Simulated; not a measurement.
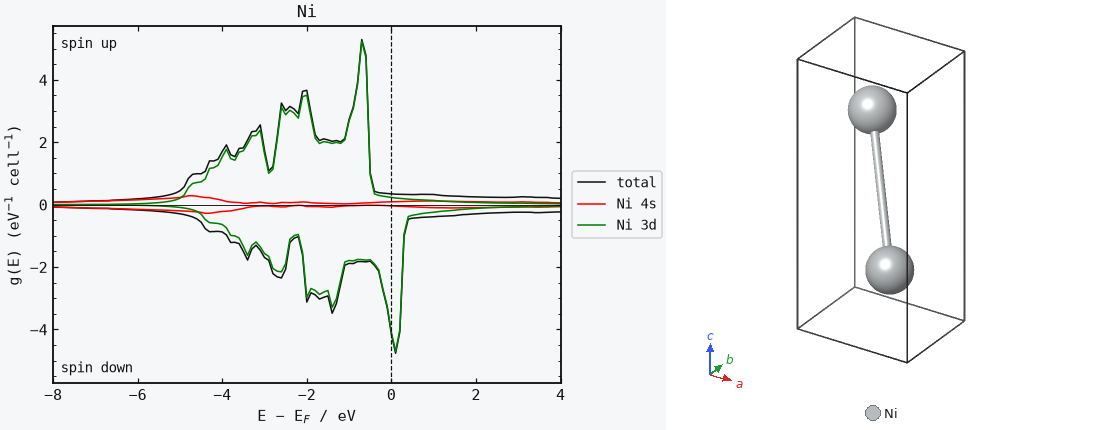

The picture comes from a calculation with the program.

Density of states, beside the structure. Energies are counted from the Fermi level. The partial curves are projected on Löwdin-orthogonalised atomic shells; they sum to less than the total at higher energies, where shells without a projector contribute. Spin-down states are drawn negative.

Input of the run:

```
crystal:
  lattice:
    - [2.4835117988, 0.0, 0.0]
    - [-1.2417558994, 2.1507843084, 0.0]
    - [0.0, 0.0, 4.089685139]
  atoms:
    - { symbol: Ni, position: [0.3333333333, 0.6666666667, 0.75], spin: 0.75 }
    - { symbol: Ni, position: [0.6666666667, 0.3333333333, 0.25], spin: 0.75 }
basis:
  ecutwfc: 420
  ecutrho_ratio: 4
kpoints:
  mp_grid: { grid: [20, 20, 10] }
  band_path:
    path:
      - [[0.0, 0.0, 0.0], [0.5, 0.0, 0.0], [0.33333333, 0.33333333, 0.0], [0.0, 0.0, 0.0], [0.0, 0.0, 0.5], [0.5, 0.0, 0.5], [0.33333333, 0.33333333, 0.5], [0.0, 0.0, 0.5]]
      - [[0.5, 0.0, 0.5], [0.5, 0.0, 0.0]]
      - [[0.33333333, 0.33333333, 0.5], [0.33333333, 0.33333333, 0.0]]
    npoints: 14
hamiltonian:
  xc: pbe
scf:
  occupations: { method: gaussian, width: 0.05 }
  lower_state_search: "off"
output:
  forces: true
  stress: true
  eigenvalues: true
  populations: true
  dos: { projected: true, de: 0.02, nscf_kmesh: { grid: [30, 30, 15] } }
  bader: true
magnetization:
  spin_polarized: true
checkpoint:
  read: start.run
  write: ck
  compress: false
  write_wavefunctions: false
  write_every: 100000
```

Metal or insulator, and how many states lie at the Fermi level?

It is a metal. The density of states at the Fermi level isn't well fixed here: it changes fast, and within 0.3 eV it runs from 1.3 to 5.1 per eV and cell.

Where is the centre of the Ni 3d band?

Over the range shown, the centre of the Ni 3d weight lies 1.8 eV below the Fermi level, and about 90 % of the shell is filled. The centres of the two spins are 0.7 eV apart (the exchange splitting).

Timing: the run behind this (2 atoms in its input, 2 SCF iterations) took 30 s of wall time on 2 threads (processor not recorded). The program was a development build.
